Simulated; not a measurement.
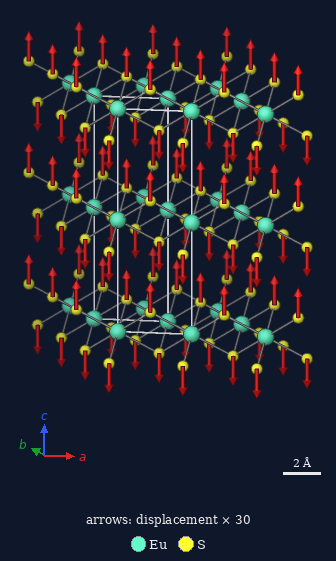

This is a relaxation of solid EuS2 (built on the CdI2 type). The starting structure is drawn; red arrows show the displacements (the part carried along by the change of the cell is left out), 30 times their true length.

Style: ball-and-stick. Shown: the cell of the calculation, repeated 2 × 2 × 1 with one cell outlined, slightly off an axis.

Case: volume 29.831 Å^3/atom.

All numbers below come from DFT PBE, scalar-relativistic, plane waves, PAW.

Input file:
```yaml
crystal:
  lattice:
    - [4.0992528763, 0.0, 0.0]
    - [-2.0496264381, 3.5500571274, 0.0]
    - [0.0, 0.0, 12.2993891128]
  atoms:
    - { symbol: Eu, position: [0.0, 0.0, 1.0], spin: 6.83 }
    - { symbol: S, position: [0.3333333333, 0.6666666667, 0.1091361584] }
    - { symbol: S, position: [0.6666666667, 0.3333333333, 0.3908638633] }
    - { symbol: Eu, position: [0.0, 0.0, 0.5], spin: -6.83 }
    - { symbol: S, position: [0.3333333333, 0.6666666667, 0.6091361367] }
    - { symbol: S, position: [0.6666666667, 0.3333333333, 0.8908638416] }
basis:
  ecutwfc: 420
  ecutrho_ratio: 4
kpoints:
  mp_grid: { grid: [10, 10, 3] }
hamiltonian:
  xc: pbe
scf:
  occupations: { method: gaussian, width: 0.05 }
output:
  forces: true
  stress: true
  eigenvalues: true
  populations: true
magnetization:
  spin_polarized: true
relax:
  f_tol: 0.04
  max_steps: 40
  cell: { stress_tol: 0.4, fix: [volume] }
```

Launched with:
```bash
dft run input.yaml --threads 2 --pin off --max-ram 2662MiB --backend cpu --events-out ev --progress --plain --runs-dir out
```

Question: Atoms of which element are displaced furthest, and by how much?

Answer: Sulfur: up to 0.056 Å, against 0.000 Å for europium.

Question: What happened in the run?

Answer: The largest moves relative to the cell, 0.056 Å, are those of S2, S3, S5 and S6. S5 goes along +c. Eu stays in place. The drawn cell changes at constant volume: a = b 4.099 → 4.138 Å (+0.9 %), c 12.299 → 12.073 Å (−1.8 %). Among the contacts that change: Eu1–S2 2.721 → 2.756 Å. The space group stays P-3m1 (No. 164). Over 2 accepted moves (3 points after the start) the energy falls by 5.8 meV per atom. Largest force component: 0.24 eV/Å at the start, 0.023 eV/Å at the end. The pressure goes from 1.48 to −0.07 GPa. The SCF was repeated once at an unchanged geometry on a basis and grid sized afresh for the cell, which shifted the energy by less than 0.05 meV per atom at most.

Limits of the set-up: without a dispersion correction the spacing of layers or molecules that only dispersion holds together is unreliable; 4f states are treated without a Hubbard U.

Run time: the PBE fixed-volume relaxation behind this (6 atoms in its input) took 2 min of wall time on 2 threads of Arm Neoverse V1, with a peak memory of 0.76 GiB. The host was shared, so the time is rough. The program was a development build.
